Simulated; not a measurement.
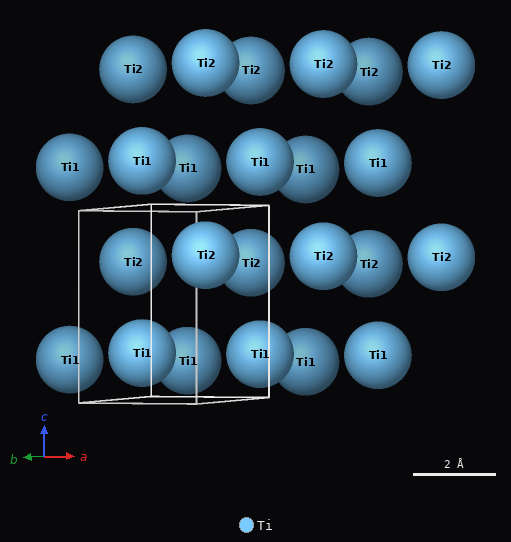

*The starting structure (spheres-only view of the cell of the calculation, repeated 3 × 2 × 2, seen at an oblique angle; atoms are numbered from 1 in the order of the input).*

# Run report: Ti, geometry relaxation

Ti (P6₃/mmc, 2 atoms in the cell), computed with DFT, PBE, PAW with the program's default frozen-core files, scalar-relativistic, no spin polarisation.

The structure was built on a prototype by a generator; it need not be a known phase. It belongs to a series of runs on one base structure; here: bulk cell relaxed. Figures and captions count atoms from 1; the log counts them from 0 in places.

Output
```
Engine: dft, x86_64-unknown-linux-gnu
Pseudopotentials: kind: paw
Pseudopotential: Ti, paw, valence charge 12, recommended cutoff 420 eV (normal), Ti.paw
Functional definition: PBE
  parameter kappa = 0.804
  parameter beta = 0.06672455060314922
  exchange = pbe_x(kappa = kappa, mu = beta*pi^2/3)
  correlation = pbe_c(beta = beta)
Crystal: 2 atoms, lattice volume = 34.794 Å³
Basis set: ecut = 420 eV, 687 PW (Γ), exchange–correlation on 40×40×64 points (8 copies of the dense FFT grid, shifted against one another)
Bands: 16, of which v1, the nominal top of the filled ones, is band 12 counted from 1 (11 counted from 0)
Symmetry: 24 space group operations
Space group: P63/mmc (ITA 194), of the structure as read, at distance tolerance 3.3e-5 Å
k-points: 165 of 2601
Non-local potential: Ti, projectors of the file, l = 0: 3, l = 1: 2, l = 2: 3, l = 3: 1
PAW form: soft (Blöchl's): semilocal exchange-correlation on the pseudo side does not see the compensation charge
PAW one-centre angular grid: Ti, 590 points (default); XC on 64 Gauss nodes
Initial density: superposition of atomic densities (neutral atoms: chi_scale 0, normalization atom), corrected by the library's trained network
Initial wavefunctions: pseudopotential atomic-orbital guess
Functional: x = pbe(κ = 0.804, μ = 0.2195149727645171), c = pbe(β = 0.06672455060314922)
SCF iter   1: F=—  HF=-4999.338021 eV  |F-HF|=—  |Δ(HF+E_count)|=         —  Δρ=4.46e-3  dr2=2.99e-3  ethr=1.77e-3  ⟨swp⟩=4.1  Hψ=10728  notcnv=0
preconditioner: auto → none  [metal: Δε(μ)=0.015 eV  Ē_g=2.826 eV  σ=0.050 eV  W_gap=0.07  n_scr=8 (ndim 8)  ℏωp=17.8 eV  f_vac=0.000  D(μ)=2.00/eV (n_scr^D=22)  sad-step TF]
SCF iter   2: F=—  HF=-4999.337459 eV  |F-HF|=—  |Δ(HF+E_count)|=   5.61e-4  Δρ=2.32e-3  dr2=8.70e-4  ethr=1.25e-5  ⟨swp⟩=1.0  Hψ=3968  notcnv=0
SCF iter   3: F=—  HF=-4999.337692 eV  |F-HF|=—  |Δ(HF+E_count)|=   2.33e-4  Δρ=2.88e-4  dr2=1.23e-5  ethr=3.63e-6  ⟨swp⟩=2.3  Hψ=3694  notcnv=0
SCF iter   4: F=—  HF=-4999.337744 eV  |F-HF|=—  |Δ(HF+E_count)|=   5.28e-5  Δρ=9.04e-5  dr2=2.46e-6  ethr=5.12e-8  ⟨swp⟩=2.2  Hψ=4410  notcnv=0
iter 5 did not close the SCF: its close was put off for the readings that it lacked (scf_convergence_deferred on its scf_iter line)
SCF iter   5: F=-4999.337744 eV  HF=-4999.337744 eV  |F-HF|=2.42e-9  |Δ(HF+E_count)|=   7.31e-7  Δρ=8.52e-6  dr2=1.51e-8  ethr=1.03e-8  ⟨swp⟩=2.9  Hψ=5057  notcnv=0
SCF iter   6: F=-4999.337744 eV  HF=-4999.337744 eV  |F-HF|=1.09e-11  |Δ(HF+E_count)|=   5.92e-9  Δρ=6.78e-7  dr2=9.05e-11  ethr=6.30e-11  ⟨swp⟩=4.0  Hψ=12535  notcnv=0
SCF 1 converged in 6 iterations: F = -4999.337744 eV  dr2 = 9.05e-11
  greatest PAW one-centre occupation: 0.999 electrons in one spin orbital (limit 2), on the Ti atom at site 1 (counted from 0), in its partial waves of l = 0
relax step   1: F+E_penalty+E_count = -4999.33774376 eV  Δ(F+E_penalty+E_count) = +0.000e0 eV  max|allowed force component| = 1.110e-16 eV/Å  Δτ_max = 0.0000 Å  P = -0.025 GPa  Ω = 34.794 Å³  (6 SCF iters, dr2 threshold 1.00e-7 eV, accepted)
Crystal: 2 atoms, lattice volume = 34.791 Å³
Initial density: handed on by an earlier stage of this run
Initial wavefunctions: those handed on with the density
iter 1 solved again at ethr=4.44e-7 eV; its pass at ethr=3.10e-3 eV (dr2=1.06e-4 eV) is discarded
SCF iter   1: F=—  HF=-4999.342331 eV  |F-HF|=—  |Δ(HF+E_count)|=         —  Δρ=9.02e-4  dr2=1.14e-4  ethr=4.44e-7  ⟨swp⟩=2.2  Hψ=19967  notcnv=0
preconditioner: auto → none  [metal: Δε(μ)=0.004 eV  Ē_g=2.823 eV  σ=0.050 eV  W_gap=0.02  n_scr=8 (ndim 8)  ℏωp=17.8 eV  f_vac=0.000  D(μ)=1.96/eV (n_scr^D=22)]
SCF iter   2: F=—  HF=-4999.342344 eV  |F-HF|=—  |Δ(HF+E_count)|=   1.33e-5  Δρ=4.38e-4  dr2=1.81e-5  ethr=4.44e-7  ⟨swp⟩=1.0  Hψ=2640  notcnv=0
SCF iter   3: F=—  HF=-4999.342353 eV  |F-HF|=—  |Δ(HF+E_count)|=   8.51e-6  Δρ=5.46e-5  dr2=2.21e-7  ethr=7.52e-8  ⟨swp⟩=2.1  Hψ=3095  notcnv=0
iter 4 did not close the SCF: its close was put off for the readings that it lacked (scf_convergence_deferred on its scf_iter line)
SCF iter   4: F=-4999.342353 eV  HF=-4999.342353 eV  |F-HF|=1.74e-9  |Δ(HF+E_count)|=   2.80e-7  Δρ=8.44e-6  dr2=1.02e-8  ethr=9.21e-10  ⟨swp⟩=3.0  Hψ=4969  notcnv=0
iter 5 did not close the SCF: its close was put off for the readings that it lacked (scf_convergence_deferred on its scf_iter line)
SCF iter   5: F=-4999.342353 eV  HF=-4999.342353 eV  |F-HF|=1.21e-9  |Δ(HF+E_count)|=   5.01e-9  Δρ=2.25e-6  dr2=1.46e-9  ethr=4.23e-11  ⟨swp⟩=2.0  Hψ=4257  notcnv=0
SCF iter   6: F=-4999.342353 eV  HF=-4999.342353 eV  |F-HF|=1.82e-12  |Δ(HF+E_count)|=  4.11e-10  Δρ=1.83e-7  dr2=6.32e-12  ethr=6.06e-12  ⟨swp⟩=3.4  Hψ=12539  notcnv=0
SCF 2 converged in 6 iterations: F = -4999.342353 eV  dr2 = 6.32e-12
relax step   2: F+E_penalty+E_count = -4999.34235315 eV  Δ(F+E_penalty+E_count) = -4.609e-3 eV  max|allowed force component| = 7.401e-17 eV/Å  Δτ_max = 0.0000 Å  P = -0.010 GPa  Ω = 34.791 Å³  energy of the carried Pulay correction = +3.240e-6 eV  (6 SCF iters, dr2 threshold 2.00e-7 eV, accepted)
Initial wavefunctions: pseudopotential atomic-orbital guess (no wavefunctions were taken with the density)
iter 1 solved again at ethr=9.36e-10 eV; its pass at ethr=3.10e-3 eV (dr2=2.25e-7 eV) is discarded
SCF iter   1: F=—  HF=-4999.342333 eV  |F-HF|=—  |Δ(HF+E_count)|=         —  Δρ=8.62e-5  dr2=6.53e-8  ethr=9.36e-10  ⟨swp⟩=3.0  Hψ=18715  notcnv=0
preconditioner: auto → none  [metal: Δε(μ)=0.006 eV  Ē_g=2.823 eV  σ=0.050 eV  W_gap=0.03  n_scr=8 (ndim 8)  ℏωp=17.8 eV  f_vac=0.000  D(μ)=1.96/eV (n_scr^D=22)]
SCF iter   2: F=—  HF=-4999.342343 eV  |F-HF|=—  |Δ(HF+E_count)|=   9.87e-6  Δρ=4.30e-5  dr2=1.58e-8  ethr=2.72e-10  ⟨swp⟩=1.1  Hψ=2747  notcnv=0
SCF iter   3: F=—  HF=-4999.342345 eV  |F-HF|=—  |Δ(HF+E_count)|=   1.57e-6  Δρ=1.17e-6  dr2=2.28e-10  ethr=6.59e-11  ⟨swp⟩=1.1  Hψ=2683  notcnv=0
iter 4 did not close the SCF: its close was put off for the readings that it lacked (scf_convergence_deferred on its scf_iter line)
SCF iter   4: F=-4999.342345 eV  HF=-4999.342345 eV  |F-HF|=4.00e-11  |Δ(HF+E_count)|=  3.75e-10  Δρ=3.63e-7  dr2=9.92e-12  ethr=1.00e-12  ⟨swp⟩=2.7  Hψ=4779  notcnv=0
iter 5 did not close the SCF: its close was put off for the readings that it lacked (scf_convergence_deferred on its scf_iter line)
SCF iter   5: F=-4999.342345 eV  HF=-4999.342345 eV  |F-HF|=1.82e-12  |Δ(HF+E_count)|=  4.27e-11  Δρ=6.67e-8  dr2=8.92e-13  ethr=1.00e-12  ⟨swp⟩=1.0  Hψ=2640  notcnv=0
iter 6 did not close the SCF: its close was put off for the readings that it lacked (scf_convergence_deferred on its scf_iter line)
SCF iter   6: F=-4999.342345 eV  HF=-4999.342345 eV  |F-HF|=1.82e-12  |Δ(HF+E_count)|=  9.09e-13  Δρ=1.62e-8  dr2=2.85e-14  ethr=1.00e-12  ⟨swp⟩=1.0  Hψ=2640  notcnv=0
iter 7 did not close the SCF: its close was put off for the readings that it lacked (scf_convergence_deferred on its scf_iter line)
SCF iter   7: F=-4999.342345 eV  HF=-4999.342345 eV  |F-HF|=0.00e0  |Δ(HF+E_count)|=    0.00e0  Δρ=1.80e-9  dr2=3.71e-16  ethr=1.00e-12  ⟨swp⟩=1.0  Hψ=2640  notcnv=0
SCF iter   8: F=-4999.342345 eV  HF=-4999.342345 eV  |F-HF|=0.00e0  |Δ(HF+E_count)|=    0.00e0  Δρ=1.64e-10  dr2=3.60e-18  ethr=1.00e-12  ⟨swp⟩=1.6  Hψ=6277  notcnv=0
SCF 3 converged in 8 iterations: F = -4999.342345 eV  dr2 = 3.60e-18
relax step   3: F+E_penalty+E_count = -4999.34234468 eV  Δ(F+E_penalty+E_count) = +8.465e-6 eV  max|allowed force component| = 1.665e-16 eV/Å  Δτ_max = 0.0000 Å  P = -0.009 GPa  Ω = 34.791 Å³  stress off target by 1.70e-2 GPa  SCF on the basis re-selected at this cell (its energy is not comparable with the rows above)  (8 SCF iters)
```

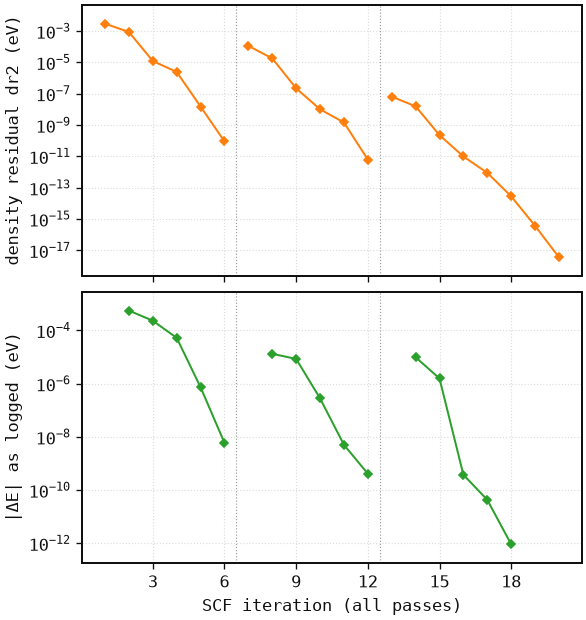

*Convergence of the self-consistent field: density residual dr2 and size of the energy change against the SCF iteration. The dotted lines part the SCF passes of the relaxation: geometry steps, rejected trials and re-solves on a re-selected basis.*

The passes take 6, 6 and 8 iterations.

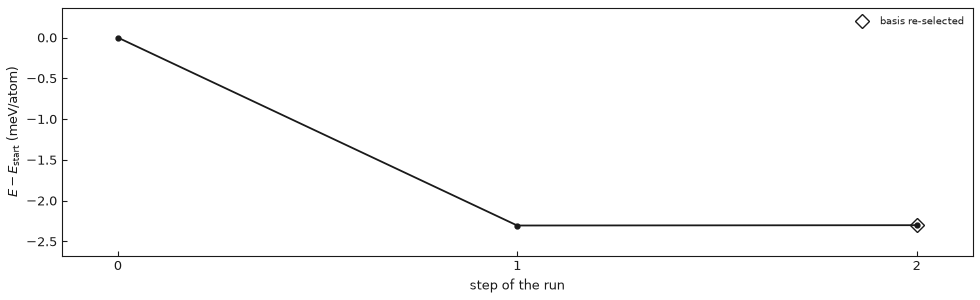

*Progress of the relaxation, step by step (the first geometry is step 0 here and step 1 in the log).*

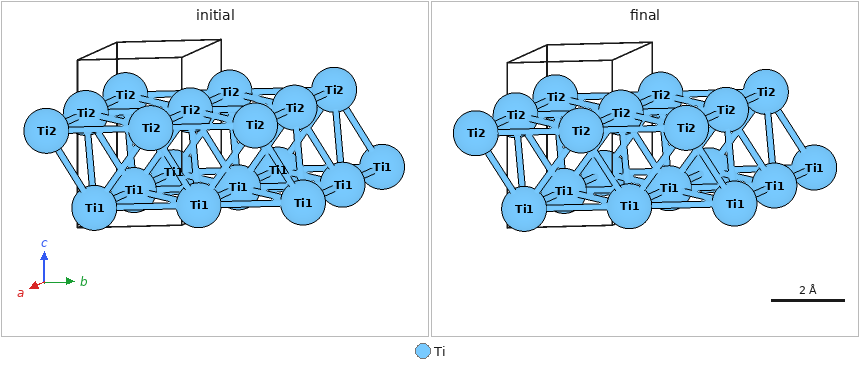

*Before (left) and after (right) the relaxation, at one scale (ball-and-stick view of the cell of the calculation, repeated 3 × 3 × 1, seen slightly off an axis).*

The energy falls by 2.3 meV per atom in 1 geometry step. All forces vanish by symmetry, so only the cell relaxes. Pressure: −0.02 GPa at the start and −0.01 GPa at the end. The atoms keep their places relative to the cell (all moves are under 0.005 Å). The drawn cell changes at constant volume: a = b 2.916 → 2.940 Å (+0.8 %), c 4.724 → 4.648 Å (−1.6 %). Distances before and after: Ti1–Ti1 2.916 → 2.940 Å, Ti1–Ti2 2.901 → 2.878 Å. The space group stays P6_3/mmc (No. 194). A last SCF at the same geometry on a re-selected plane-wave basis shifts the energy by +0.0 meV per atom. (Atoms are counted from 1 in the order of the input.)

```
basis re-selected at this cell: Δ(F+E_penalty+E_count) = +8.465e-6 eV, ΔP = +0.001 GPa vs the last step (what re-selecting the basis moved, of the pressure what is left beyond the Pulay correction that the steps carried, after the strain that the cell walked since its last selection, with what the two solves' SCF thresholds leave and, on support functions, any second-order correction that the steps lacked; it is no measure of the basis error at this ecutwfc). This SCF's stress stands 1.70e-2 GPa from its target on what of the cell is left free (relax.cell.stress_tol is 5.00e-2 GPa) and its largest allowed force component is 1.67e-16 eV/Å (relax.f_tol is 5.00e-3 eV/Å): within both
SCF converged after 8 iterations
Free energy (F): -4999.342345 eV
Harris-Foulkes:  -4999.342345 eV  (|F-HF|=0.00e0)
Internal energy: -4999.325506 eV  (E = F + TS)
E sigma→0 (E₀):  -4999.333925 eV
Entropy (-TS):   -0.016839 eV (-8.419 meV/atom)
Fermi energy:    13.360413 eV
--- Per-component energies (eV) ---
  E_band       = -315.546840
  E_kinetic    = 544.638599
  E_local      = -1627.366892  (includes V_loc(G=0)·N_el)
  E_nonlocal   = 16.055363
  E_hartree    = 668.315705
  E_xc         = -194.918862
  E_vxc        = -243.851311  (∫ρ·V_xc dr)
  E_paw        = -2095.097743  (= ΣΔE_a)
  E_vpaw       = -341.654240  (= ΣTr[D̂ρ^β])
  E_aug_tail   = 0.000232  (compensation charges beyond the density's cutoff)
  E_ewald      = -2310.951908
  E_smearing   = -0.016839  (= −TS)
  E_closure    = 0.000000  (closes the sum)
  Σ components = -4999.342345   (vs F -4999.342345, Δ=0.00e0)
--- Forces (eV/Å), atoms counted from 1 ---
  atom   1  Ti    -0.00000000    -0.00000000     0.00000000
  atom   2  Ti     0.00000000     0.00000000     0.00000000
  max |Σ_I F_I| component: 7.40e-17 eV/Å
--- Stress (GPa, compression-positive) ---
       -0.016997      -0.000000       0.000000
        0.000000      -0.016997       0.000000
        0.000000       0.000000       0.008453
  P = ⅓ Tr σ = -0.0085 GPa (-0.085 kbar)
--- Band table (eV; the first three rows and the last of 165) ---
  k-point 0: bands = ["-43.4605", "-43.3222", "-20.0656", "-19.4248", "-19.4248", "-19.3546", "-19.3230", "-19.3230", "7.1751", "10.6785", "14.1314", "14.1314", "14.1315", "14.2589", "14.6333", "14.6333"]
  k-point 1: bands = ["-43.4563", "-43.3265", "-20.0449", "-19.4217", "-19.4217", "-19.3770", "-19.3261", "-19.3261", "7.2796", "10.6262", "13.9520", "14.0793", "14.0793", "14.2007", "14.5753", "14.5753"]
  k-point 2: bands = ["-43.4445", "-43.3386", "-19.9853", "-19.4410", "-19.4129", "-19.4129", "-19.3350", "-19.3350", "7.5859", "10.4243", "13.5942", "13.9950", "13.9950", "14.0372", "14.4292", "14.4292"]
  k-point 164: bands = ["-43.3125", "-43.3109", "-19.8821", "-19.8765", "-19.7051", "-19.6660", "-19.4560", "-19.4500", "11.9060", "11.9943", "12.4173", "12.4282", "13.1455", "13.1506", "14.9355", "15.1862"]
--- Relaxed structure (2 steps of the walk, 2 accepted, 1 SCFs on fresh bases) ---
  F+E_penalty+E_count = -4999.34234468 eV   max|allowed force component| = 1.665e-16 eV/Å   (the final SCF, on the basis selected at the relaxed cell)
  cell:  # Å, volume = 34.7907 Å³
    - [2.939947239212446, 2.910255570296456e-11, 0.0]
    - [-1.4699736196314264, 2.546068994929353, 0.0]
    - [0.0, 0.0, 4.647869519314793]
  atoms:
    - { symbol: Ti, position: [0.33333333333333326, 0.6666666666666665, 0.24999999999999997] }
    - { symbol: Ti, position: [0.6666666666666666, 0.3333333333333332, 0.7499999999999999] }
```

File v_z.tsv
```
# z_ang	v_es[eV]	v_tot[eV]
# format = dft-planar-average/11
# xc	pbe
# density_cutoff_ev	1680
# datasets	Ti=:simpson_from_first_knot:soft
# lattice	2.939947239	0.000000000	0.000000000
# lattice	-1.469973620	2.546068995	0.000000000
# lattice	0.000000000	0.000000000	4.647869519
# sites	2
# site	22	-0.000000000	1.697379330	1.161967380
# site	22	1.469973620	0.848689665	3.485902139
0.000000	1.282096e1	3.362084e0
0.145246	1.243110e1	2.966105e0
0.290492	1.105732e1	1.366802e0
0.435738	8.798196e0	-1.464962e0
0.580984	6.225993e0	-4.827468e0
0.726230	3.875408e0	-7.975544e0
0.871476	2.100410e0	-1.038288e1
1.016721	1.029809e0	-1.185721e1
1.161967	6.756146e-1	-1.234322e1
1.307213	1.029809e0	-1.185721e1
1.452459	2.100410e0	-1.038288e1
1.597705	3.875408e0	-7.975544e0
1.742951	6.225993e0	-4.827468e0
1.888197	8.798196e0	-1.464962e0
2.033443	1.105732e1	1.366802e0
2.178689	1.243110e1	2.966105e0
2.323935	1.282096e1	3.362084e0
2.469181	1.243110e1	2.966105e0
2.614427	1.105732e1	1.366802e0
2.759673	8.798196e0	-1.464962e0
2.904918	6.225993e0	-4.827468e0
3.050164	3.875408e0	-7.975544e0
3.195410	2.100410e0	-1.038288e1
3.340656	1.029809e0	-1.185721e1
3.485902	6.756146e-1	-1.234322e1
3.631148	1.029809e0	-1.185721e1
3.776394	2.100410e0	-1.038288e1
3.921640	3.875408e0	-7.975544e0
4.066886	6.225993e0	-4.827468e0
4.212132	8.798196e0	-1.464962e0
4.357378	1.105732e1	1.366802e0
4.502624	1.243110e1	2.966105e0
```

Trajectory as extended XYZ (Å, eV, eV/Å), 3 frames, from step=1 to step=3
```
2
Lattice="2.9162 0.0000 0.0000 -1.4581 2.5255 0.0000 0.0000 0.0000 4.7243" Properties=species:S:1:pos:R:3:forces:R:3 step=1 energy=-4999.33774 pressure_GPa=-0.02
Ti    0.0000    1.6837    1.1811    0.0000   0.0000   0.0000
Ti    1.4581    0.8418    3.5432    0.0000   0.0000   0.0000
2
Lattice="2.9399 0.0000 0.0000 -1.4700 2.5461 0.0000 0.0000 0.0000 4.6479" Properties=species:S:1:pos:R:3:forces:R:3 step=2 energy=-4999.34235 pressure_GPa=-0.01
Ti    0.0000    1.6974    1.1620    0.0000   0.0000   0.0000
Ti    1.4700    0.8487    3.4859    0.0000   0.0000   0.0000
2
Lattice="2.9399 0.0000 0.0000 -1.4700 2.5461 0.0000 0.0000 0.0000 4.6479" Properties=species:S:1:pos:R:3:forces:R:3 step=3 energy=-4999.34235 pressure_GPa=-0.01
Ti    0.0000    1.6974    1.1620    0.0000   0.0000   0.0000
Ti    1.4700    0.8487    3.4859    0.0000   0.0000   0.0000
```

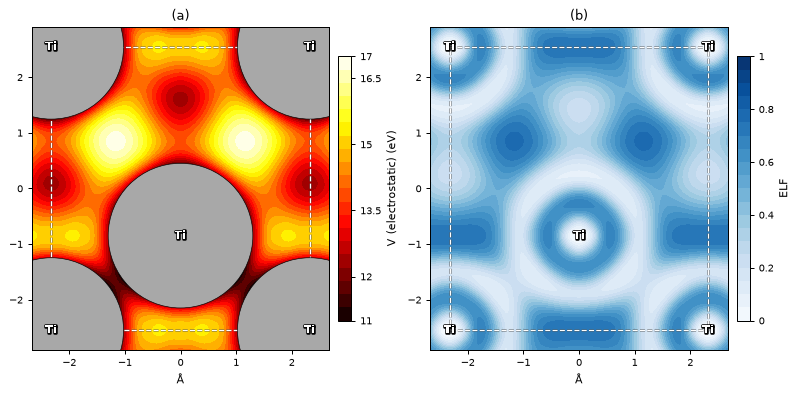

*(a) electrostatic potential energy of an electron; (b) electron localisation function on the (110) plane of the conventional cell. Grey discs, where drawn, cover atomic cores.*

Ti–Ti (2.88 Å): the ELF is about 0.20 at the midpoint; no localised pair between them.  The strong features right at Ti lie inside the PAW spheres (semicore, d or f shells) and say nothing about bonding. Outside the cores the potential energy rises away from the atoms and is highest about 2.0 Å from the nearest atoms; outside the discs it spans about 6 eV, and its zero is arbitrary. Core electrons are frozen (PAW), so the fields are smoothed inside the atomic spheres.

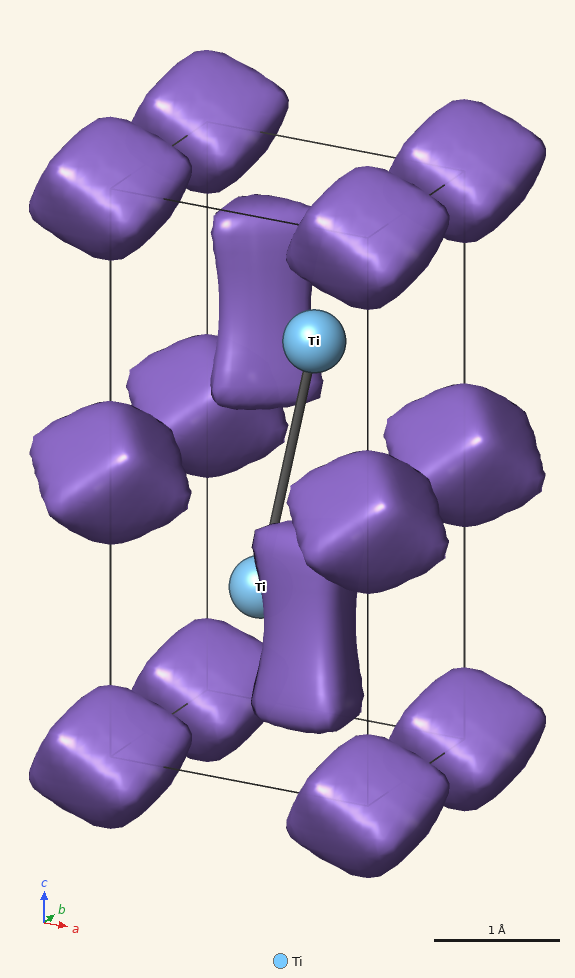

*Isosurface of the electron localisation function at 0.55 (purple), seen slightly off an axis. Only the valence region is drawn (cores and ρ < 0.01 e/Å³ removed). Sticks mark near contacts. The outline is the cell set on symmetry axes.*

Values along the shortest contacts: Ti–Ti (2.88 Å): the ELF is about 0.20 at the midpoint; no shared electron pair. Ti–Ti (2.94 Å): the ELF is about 0.25 at the midpoint; no localised pair between them.

This output came from the following input.

Input file
```yaml
crystal:
  lattice:
    - [2.9162152113, 0.0, 0.0]
    - [-1.4581076057, 2.5255164559, 0.0]
    - [0.0, 0.0, 4.7242686424]
  atoms:
    - { symbol: Ti, position: [0.3333333333, 0.6666666667, 0.25] }
    - { symbol: Ti, position: [0.6666666667, 0.3333333333, 0.75] }
kpoints:
  mp_grid: { grid: [17, 17, 9] }
scf:
  occupations: { method: fermi_dirac, width: 0.05 }
hamiltonian:
  xc: pbe
  pseudopotentials: { kind: paw }
output:
  forces: true
  stress: true
  write_density: true
  write_potential: true
  elf: true
  volumetric_format: npy
relax:
  f_tol: 0.005
  max_steps: 40
  cell: {}
```

Launch command:
```bash
dft run input.yaml --threads 2 --pin off --max-ram 4096MiB --backend cpu --events-out ev --progress --plain --runs-dir out
```

Summary

| quantity | value |
| --- | --- |
| outcome | converged |
| space group (tolerance 0.01 Å) | P6₃/mmc (194) |
| electrons treated | 24 |
| free energy | −4999.3423 eV |
| Fermi energy | 13.360 eV |
| pressure | −0.01 GPa |
| final volume | 34.79 Å³ |
| largest force (length of the vector) at the end | under 0.001 eV/Å |
| final cell | a = 2.940 Å, b = 2.940 Å, c = 4.648 Å, α = 90.00°, β = 90.00°, γ = 120.00° |
| hardware | 2 threads of Intel Xeon (Granite Rapids), 64 GiB of memory available, shared host |
| wall time | 13 s (CPU time 9.6 s) |
| peak memory | 0.42 GiB |
